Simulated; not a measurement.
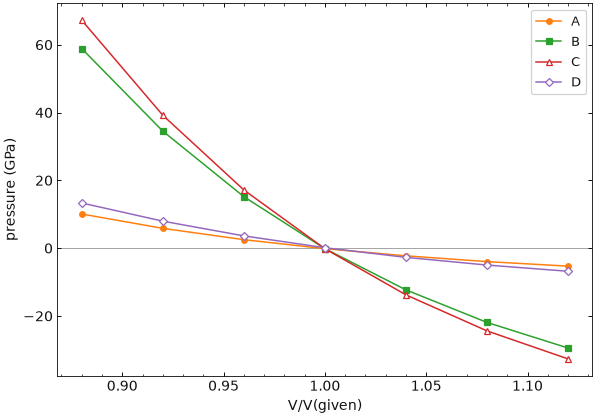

The picture above shows the pressure against V/V(given), with one curve for each element, for Bi, Ir, Ru and Se (all in space group P6_3/mmc (No. 194)). The labels are replaced by letters.

Computed with an electronic-structure code: plane-wave DFT, scalar-relativistic PAW made under PBE with cores redone for the functional, no dispersion; the given relaxed cell is scaled uniformly, energy at zero smearing counts from the unscaled cell, pressure at the given Fermi-Dirac smearing is positive in compression. Level: PBEsol, no spin polarisation.

wave cutoff 420 eV; smearing width 0.1 eV.

Which letter stands for which compound?

Answer. A: Bi; B: Ru; C: Ir; D: Se.

Run times: 28 timed runs behind this (PBEsol equation of state) took 2.7 to 9.8 s of wall time each (median 4.1 s), on 2 threads of Arm Neoverse N1 or Arm Neoverse V1 (where recorded). Some shared hosts; development build.
